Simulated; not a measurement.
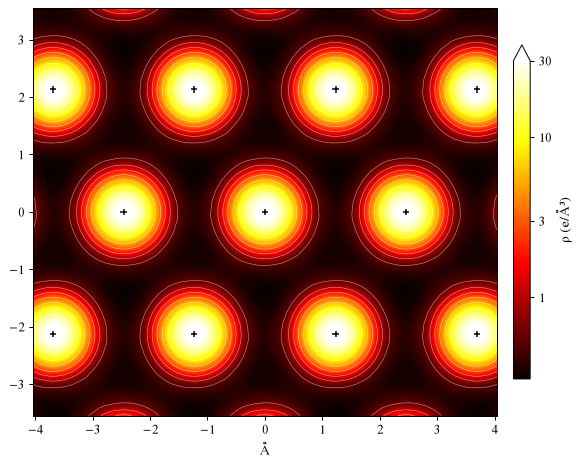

The valence charge density (pseudo) on a plane through atoms (crosses mark nuclei in the plane).

These are results of an electronic-structure code, DFT, PBEsol, plane waves (420 eV) with PAW, scalar-relativistic, not measurements.

Candidates:
A. Al, a = 3.21 Å, b = 3.21 Å, c = 3.21 Å, α = 90.00°, β = 90.00°, γ = 90.00°. Space group Im-3m; set up as Al, bcc; a generated structure, not necessarily the stable one; a base cell at its own volume; computed without spin polarisation.
B. Fe, a = 2.46 Å, b = 2.46 Å, c = 3.89 Å, α = 90.00°, β = 90.00°, γ = 120.00°. Space group P6₃/mmc; set up as Fe, hcp; a generated structure, not necessarily the stable one; changed on purpose from its base cell (volume × 1.04); computed pressure about −12 GPa in this cell; the program warned that a starting moment wasn't kept; spin-polarised, but the moments vanished.

Which candidate gave the map?

Candidate B: Fe on the (001) plane of the conventional cell, which holds Fe. Fe–Fe (2.46 Å): the density is about 0.38 e/Å³ at the midpoint.

Of two timed runs behind this (PBEsol equation of state), the shorter took 0.73 s of wall time and the longer 29 s, on 2 threads of Arm Neoverse V1. The hosts were shared with other jobs. The program was a development build.
